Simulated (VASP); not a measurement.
**Band-structure calculation, with input and output: TlBr**

System: TlBr (Fm-3m, 2 atoms in the cell).
Method: DFT, PBE, plane waves, PAW (VASP 6.6.1).

The structure was built on a prototype by a generator. The geometry comes from this level: r2SCAN.

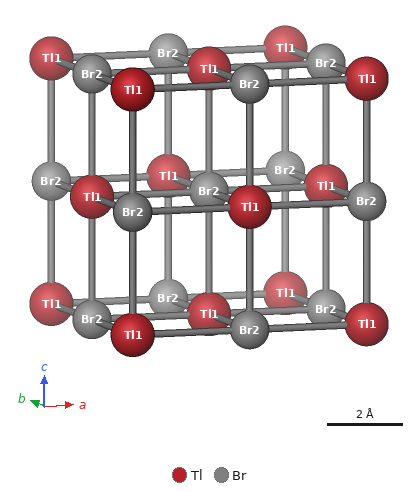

Figure 1. The input geometry (ball-and-stick view of the cell 4 times as large as that of the calculation, set on its symmetry axes, seen slightly off an axis; atoms are numbered from 1 in the order of the input).

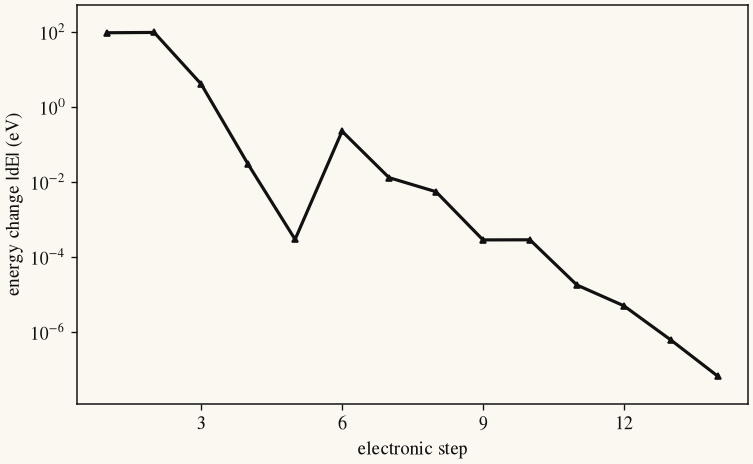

Figure 2. Convergence of the self-consistent field: energy change |dE| against the electronic step. It takes 14 electronic steps. The density is held fixed in the first few steps, and dE rises again when its update begins.

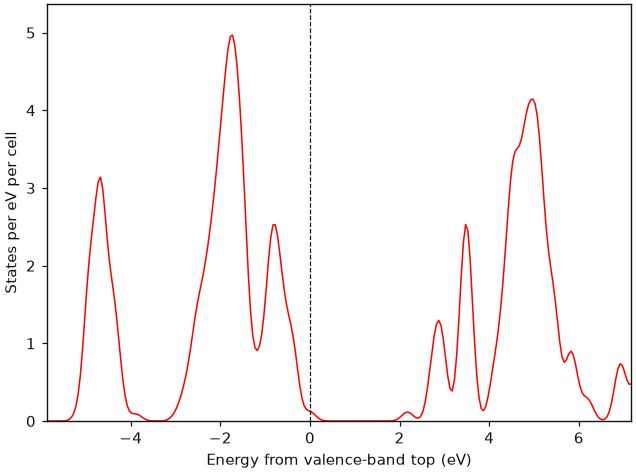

Figure 3. Density of states (the curve is built from the levels of the k mesh with Gaussians 0.3 eV wide, which also blur the band edges), with energies from the valence-band top. There is a gap of 2.17 eV on the k-point mesh. Small ripples come from the finite k-point mesh.

These pictures come from the run below.

**INCAR**
```
ENCUT = 520.000000
SIGMA = 0.020000
EDIFF = 1.00e-07
GGA = PE
PREC = Accurate
IBRION = -1
ISIF = 2
ISMEAR = -1
NBANDS = 17
NELM = 120
NSW = 0
LASPH = .TRUE.
LCHARG = .FALSE.
LWAVE = .FALSE.
LREAL = .FALSE.
```

**KPOINTS**
```
KPOINTS created by Atomic Simulation Environment
0
Gamma
6 6 6
0 0 0
```

**KPOINTS_OPT**
```
special points
6
Reciprocal
0.0000000000 0.0000000000 0.0000000000 1
0.5000000000 0.0000000000 0.5000000000 1
0.5000000000 0.2500000000 0.7500000000 1
0.3750000000 0.3750000000 0.7500000000 1
0.5000000000 0.5000000000 0.5000000000 1
0.6250000000 0.2500000000 0.6250000000 1
```

**POSCAR**
```
Tl Br
 1.0000000000000000
    -0.0000000000000000    3.3407209143766226    3.3407209143766226
     3.3407209143766226   -0.0000000000000000    3.3407209143766226
     3.3407209143766226    3.3407209143766226   -0.0000000000000000
 Tl  Br
   1   1
Cartesian
 -0.0000000000000000 -0.0000000000000000 -0.0000000000000000
  3.3407209143766226  3.3407209143766226  3.3407209143766226
```

Command:
```bash
mpirun -np 1 vasp_std
```

**OSZICAR**
```
N       E                     dE             d eps       ncg     rms          rms(c)
DAV:   1     0.950125449286E+02    0.95013E+02   -0.95087E+03   560   0.100E+03
DAV:   2    -0.175801890621E+01   -0.96771E+02   -0.94295E+02   672   0.212E+02
DAV:   3    -0.583157544678E+01   -0.40736E+01   -0.40617E+01   613   0.376E+01
DAV:   4    -0.586113114282E+01   -0.29556E-01   -0.29553E-01   710   0.382E+00
DAV:   5    -0.586142384380E+01   -0.29270E-03   -0.29270E-03   698   0.363E-01    0.282E+00
DAV:   6    -0.563690472920E+01    0.22452E+00   -0.42375E-01   591   0.280E+00    0.159E+00
DAV:   7    -0.562390845409E+01    0.12996E-01   -0.13464E-01   616   0.141E+00    0.811E-01
DAV:   8    -0.562938277619E+01   -0.54743E-02   -0.17468E-02   602   0.828E-01    0.189E-01
DAV:   9    -0.562909856208E+01    0.28421E-03   -0.27762E-03   636   0.267E-01    0.632E-02
DAV:  10    -0.562938446998E+01   -0.28591E-03   -0.43727E-04   592   0.103E-01    0.240E-02
DAV:  11    -0.562940227415E+01   -0.17804E-04   -0.60306E-05   666   0.471E-02    0.664E-03
DAV:  12    -0.562940724218E+01   -0.49680E-05   -0.97521E-06   581   0.173E-02    0.237E-03
DAV:  13    -0.562940785084E+01   -0.60866E-06   -0.80438E-07   673   0.469E-03    0.102E-03
DAV:  14    -0.562940791656E+01   -0.65720E-07   -0.12564E-07   482   0.156E-03
   1 F= -.56294079E+01 E0= -.56294079E+01  d E =-.930572E-12
       N       E                     dE             ncg
DAV:   1     0.228444740982E+03   -0.33387E+04      212
DAV:   2    -0.333883630094E+03   -0.56233E+03      266
DAV:   3    -0.355308828101E+03   -0.21425E+02      220
DAV:   4    -0.355462986441E+03   -0.15416E+00      280
DAV:   5    -0.355464558926E+03   -0.15725E-02      253
DAV:   6    -0.355464598625E+03   -0.39698E-04      296
DAV:   7    -0.355464599775E+03   -0.11507E-05      236
DAV:   8    -0.355464599812E+03   -0.36773E-07      280
```

**Parts of OUTCAR**
```
k-points           NKPTS =     16   k-points in BZ     NKDIM =     16   number of bands    NBANDS=     17

   NELECT =      20.0000    total number of electrons

   dimension x,y,z NGX =    36 NGY =   36 NGZ =   36
   dimension x,y,z NGXF=    72 NGYF=   72 NGZF=   72

  energy-cutoff  :      520.00
  volume of cell :       74.57
      direct lattice vectors                 reciprocal lattice vectors
     0.000000000  3.340720914  3.340720914    -0.149668294  0.149668294  0.149668294
     3.340720914  0.000000000  3.340720914     0.149668294 -0.149668294  0.149668294
     3.340720914  3.340720914  0.000000000     0.149668294  0.149668294 -0.149668294

 k-points in reciprocal lattice and weights: KPOINTS created by Atomic Simulation Env
   0.00000000  0.00000000  0.00000000       0.005
   0.16666667  0.00000000  0.00000000       0.037
   0.33333333  0.00000000  0.00000000       0.037
   0.50000000  0.00000000  0.00000000       0.019
   0.16666667  0.16666667  0.00000000       0.028
   0.33333333  0.16666667  0.00000000       0.111
   0.50000000  0.16666667  0.00000000       0.111
  -0.33333333  0.16666667  0.00000000       0.111
  -0.16666667  0.16666667  0.00000000       0.056
   0.33333333  0.33333333  0.00000000       0.028
   0.50000000  0.33333333  0.00000000       0.111
  -0.33333333  0.33333333  0.00000000       0.056
   0.50000000  0.50000000  0.00000000       0.014
   0.50000000  0.33333333  0.16666667       0.111
  -0.33333333  0.33333333  0.16666667       0.111
  -0.33333333  0.50000000  0.16666667       0.056

 E-fermi :   1.8090

 k-point     1 :       0.0000    0.0000    0.0000
  band No.  band energies     occupation
      1     -12.4483      2.00000
      2      -8.6611      2.00000
      3      -8.6611      2.00000
      4      -8.6611      2.00000
      5      -8.6519      2.00000
      6      -8.6519      2.00000
      7      -2.8420      2.00000
      8      -0.2753      2.00000
      9      -0.2753      2.00000
     10      -0.2753      2.00000
     11       7.5202      0.00000
     12       7.5202      0.00000
     13       7.5202      0.00000
     14       9.4894      0.00000
     15       9.4894      0.00000
     16       9.4894      0.00000
     17       9.9996      0.00000

 k-point     2 :       0.1667    0.0000    0.0000
  band No.  band energies     occupation
      1     -12.4112      2.00000
      2      -8.6622      2.00000
      3      -8.6622      2.00000
      4      -8.6609      2.00000
      5      -8.6513      2.00000
      6      -8.6513      2.00000
      7      -3.1414      2.00000
      8      -0.2398      2.00000
      9      -0.2398      2.00000
     10       0.1279      2.00000
     11       5.9849      0.00000
     12       6.8000      0.00000
     13       6.8000      0.00000
     14       9.2665      0.00000
     15       9.9617      0.00000
     16       9.9617      0.00000
     17      11.6355      0.00000

 k-point     3 :       0.3333    0.0000    0.0000
  band No.  band energies     occupation
      1     -12.3350      2.00000
      2      -8.6770      2.00000
      3      -8.6770      2.00000
      4      -8.6613      2.00000
      5      -8.6375      2.00000
      6      -8.6375      2.00000
      7      -3.6015      2.00000
      8      -0.1620      2.00000
      9      -0.1620      2.00000
     10       0.8829      2.00000
     11       4.2767      0.00000
     12       5.8591      0.00000
     13       5.8591      0.00000
     14       9.5797      0.00000
     15      11.1025      0.00000
     16      11.1025      0.00000
     17      13.1254      0.00000

 k-point     4 :       0.5000    0.0000    0.0000
  band No.  band energies     occupation
      1     -12.2958      2.00000
      2      -8.6846      2.00000
      3      -8.6846      2.00000
      4      -8.6620      2.00000
      5      -8.6302      2.00000
      6      -8.6302      2.00000
      7      -3.7935      2.00000
      8      -0.1193      2.00000
      9      -0.1193      2.00000
     10       1.3350      2.00000
     11       3.5098      0.00000
     12       5.4900      0.00000
     13       5.4900      0.00000
     14      10.2910      0.00000
     15      12.1030      0.00000
     16      12.3772      0.00000
     17      12.3772      0.00000

 k-point     5 :       0.1667    0.1667    0.0000
  band No.  band energies     occupation
      1     -12.4030      2.00000
      2      -8.6654      2.00000
      3      -8.6611      2.00000
      4      -8.6519      2.00000
      5      -8.6519      2.00000
      6      -8.6477      2.00000
      7      -3.1280      2.00000
      8      -0.4011      2.00000
      9      -0.4011      2.00000
     10       0.3451      2.00000
     11       5.4399      0.00000
     12       7.1571      0.00000
     13       7.1571      0.00000
     14       8.4755      0.00000
     15      10.8175      0.00000
     16      10.8175      0.00000
     17      10.8421      0.00000

 k-point     6 :       0.3333    0.1667    0.0000
  band No.  band energies     occupation
      1     -12.3484      2.00000
      2      -8.6660      2.00000
      3      -8.6583      2.00000
      4      -8.6583      2.00000
      5      -8.6400      2.00000
      6      -8.6346      2.00000
      7      -3.3757      2.00000
      8      -0.4365      2.00000
      9      -0.4058      2.00000
     10       0.5253      2.00000
     11       4.7302      0.00000
     12       6.3183      0.00000
     13       6.6093      0.00000
     14       8.7023      0.00000
     15      11.1502      0.00000
     16      11.8179      0.00000
     17      12.6981      0.00000

 k-point     7 :       0.5000    0.1667    0.0000
  band No.  band energies     occupation
      1     -12.3012      2.00000
      2      -8.6718      2.00000
      3      -8.6645      2.00000
      4      -8.6544      2.00000
      5      -8.6285      2.00000
      6      -8.6274      2.00000
      7      -3.5913      2.00000
      8      -0.5208      2.00000
      9      -0.3112      2.00000
     10       0.7444      2.00000
     11       4.2685      0.00000
     12       5.8833      0.00000
     13       5.9183      0.00000
     14       9.7215      0.00000
     15      11.6599      0.00000
     16      12.5778      0.00000
     17      12.6023      0.00000

 k-point     8 :      -0.3333    0.1667    0.0000
  band No.  band energies     occupation
      1     -12.3097      2.00000
      2      -8.6773      2.00000
      3      -8.6640      2.00000
      4      -8.6555      2.00000
      5      -8.6371      2.00000
      6      -8.6240      2.00000
      7      -3.5794      2.00000
      8      -0.6764      2.00000
      9      -0.1397      2.00000
     10       0.9653      2.00000
     11       4.0964      0.00000
     12       5.6566      0.00000
     13       6.1550      0.00000
     14      10.3046      0.00000
     15      11.0727      0.00000
     16      11.7440      0.00000
     17      12.7133      0.00000

 k-point     9 :      -0.1667    0.1667    0.0000
  band No.  band energies     occupation
      1     -12.3651      2.00000
      2      -8.6707      2.00000
      3      -8.6628      2.00000
      4      -8.6598      2.00000
      5      -8.6504      2.00000
      6      -8.6350      2.00000
      7      -3.3720      2.00000
      8      -0.5537      2.00000
      9      -0.1037      2.00000
     10       0.6552      2.00000
     11       4.8306      0.00000
     12       6.0217      0.00000
     13       6.6257      0.00000
     14       9.8682      0.00000
     15      10.0752      0.00000
     16      10.9845      0.00000
     17      11.8136      0.00000

 k-point    10 :       0.3333    0.3333    0.0000
  band No.  band energies     occupation
      1     -12.3366      2.00000
      2      -8.6739      2.00000
      3      -8.6392      2.00000
      4      -8.6318      2.00000
      5      -8.6318      2.00000
      6      -8.6135      2.00000
      7      -3.1041      2.00000
      8      -0.6632      2.00000
      9      -0.6632      2.00000
     10      -0.3117      2.00000
     11       5.4403      0.00000
     12       7.1253      0.00000
     13       7.1253      0.00000
     14       7.5457      0.00000
     15      11.8829      0.00000
     16      12.4857      0.00000
     17      13.2231      0.00000

 k-point    11 :       0.5000    0.3333    0.0000
  band No.  band energies     occupation
      1     -12.3117      2.00000
      2      -8.6709      2.00000
      3      -8.6464      2.00000
      4      -8.6296      2.00000
      5      -8.6245      2.00000
      6      -8.5834      2.00000
      7      -3.0423      2.00000
      8      -1.1796      2.00000
      9      -0.6472      2.00000
     10      -0.2861      2.00000
     11       5.8123      0.00000
     12       6.4367      0.00000
     13       6.7993      0.00000
     14       8.2529      0.00000
     15      12.9128      0.00000
     16      12.9644      0.00000
     17      13.2455      0.00000

 k-point    12 :      -0.3333    0.3333    0.0000
  band No.  band energies     occupation
      1     -12.2981      2.00000
      2      -8.6625      2.00000
      3      -8.6611      2.00000
      4      -8.6401      2.00000
      5      -8.6303      2.00000
      6      -8.5958      2.00000
      7      -3.2977      2.00000
      8      -1.2412      2.00000
      9      -0.3992      2.00000
     10       0.3857      2.00000
     11       4.8921      0.00000
     12       6.1088      0.00000
     13       6.3470      0.00000
     14       9.6221      0.00000
     15      11.8421      0.00000
     16      11.9316      0.00000
     17      13.2061      0.00000

 k-point    13 :       0.5000    0.5000    0.0000
  band No.  band energies     occupation
      1     -12.3168      2.00000
      2      -8.6781      2.00000
      3      -8.6349      2.00000
      4      -8.6210      2.00000
      5      -8.6210      2.00000
      6      -8.5527      2.00000
      7      -2.5455      2.00000
      8      -1.6164      2.00000
      9      -0.7974      2.00000
     10      -0.7974      2.00000
     11       6.5496      0.00000
     12       7.2283      0.00000
     13       7.2731      0.00000
     14       7.2731      0.00000
     15      12.0537      0.00000
     16      13.1869      0.00000
     17      14.1059      0.00000

 k-point    14 :       0.5000    0.3333    0.1667
  band No.  band energies     occupation
      1     -12.3149      2.00000
      2      -8.6624      2.00000
      3      -8.6613      2.00000
      4      -8.6447      2.00000
      5      -8.6321      2.00000
      6      -8.6122      2.00000
      7      -3.3432      2.00000
      8      -0.8613      2.00000
      9      -0.5164      2.00000
     10       0.4453      2.00000
     11       4.8622      0.00000
     12       6.1023      0.00000
     13       6.4347      0.00000
     14       9.2410      0.00000
     15      11.9959      0.00000
     16      12.3453      0.00000
     17      12.5717      0.00000

 k-point    15 :      -0.3333    0.3333    0.1667
  band No.  band energies     occupation
      1     -12.2981      2.00000
      2      -8.6658      2.00000
      3      -8.6511      2.00000
      4      -8.6506      2.00000
      5      -8.6260      2.00000
      6      -8.5964      2.00000
      7      -3.3038      2.00000
      8      -0.9993      2.00000
      9      -0.7978      2.00000
     10       0.5770      2.00000
     11       4.8199      0.00000
     12       6.2004      0.00000
     13       6.2630      0.00000
     14      10.3101      0.00000
     15      10.3475      0.00000
     16      13.2156      0.00000
     17      13.2203      0.00000

 k-point    16 :      -0.3333    0.5000    0.1667
  band No.  band energies     occupation
      1     -12.3034      2.00000
      2      -8.6649      2.00000
      3      -8.6518      2.00000
      4      -8.6363      2.00000
      5      -8.6210      2.00000
      6      -8.5690      2.00000
      7      -2.9436      2.00000
      8      -1.4232      2.00000
      9      -1.0144      2.00000
     10       0.1641      2.00000
     11       5.7143      0.00000
     12       6.4348      0.00000
     13       6.4574      0.00000
     14       9.0672      0.00000
     15      11.6888      0.00000
     16      12.7218      0.00000
     17      14.1153      0.00000

  Total        0.3318424      0.3318424      0.3318424      0.0000000      0.0000000      0.0000000
  in kB        7.1300391      7.1300391      7.1300391      0.0000000      0.0000000      0.0000000
  external PRESSURE =       7.1300391 kB  Pullay stress =       0.0000000 kB

 POSITION                                       TOTAL-FORCE (eV/Angst)
 -----------------------------------------------------------------------------------
      0.00000      0.00000      0.00000         0.000000     -0.000000      0.000000
      3.34072      3.34072      3.34072        -0.000000      0.000000     -0.000000
 -----------------------------------------------------------------------------------
    total drift:                                0.000000      0.000000      0.000000

  FREE ENERGIE OF THE ION-ELECTRON SYSTEM (eV)
  ---------------------------------------------------
  free  energy   TOTEN  =        -5.6294079166 eV

  energy  without entropy=       -5.6294079166  energy(sigma->0) =       -5.62940792
```

**Key numbers**

| quantity | value |
| --- | --- |
| outcome | converged |
| space group (tolerance 0.01 Å) | Fm-3m (225) |
| electrons treated | 20 |
| free energy | −5.6294 eV |
| Fermi energy | 1.809 eV |
| band gap | 2.17 eV |
| pressure | 0.71 GPa |
| largest force (length of the vector) | under 0.001 eV/Å |
| hardware | 1 CPU thread, shared host |
| wall time | 28 s |
| peak memory | 0.2 GiB |

**Remarks**

Spin–orbit coupling is left out, which matters for Tl.

Hardware: one MPI rank of Intel Xeon Platinum 8488C. The machine was shared with other jobs.
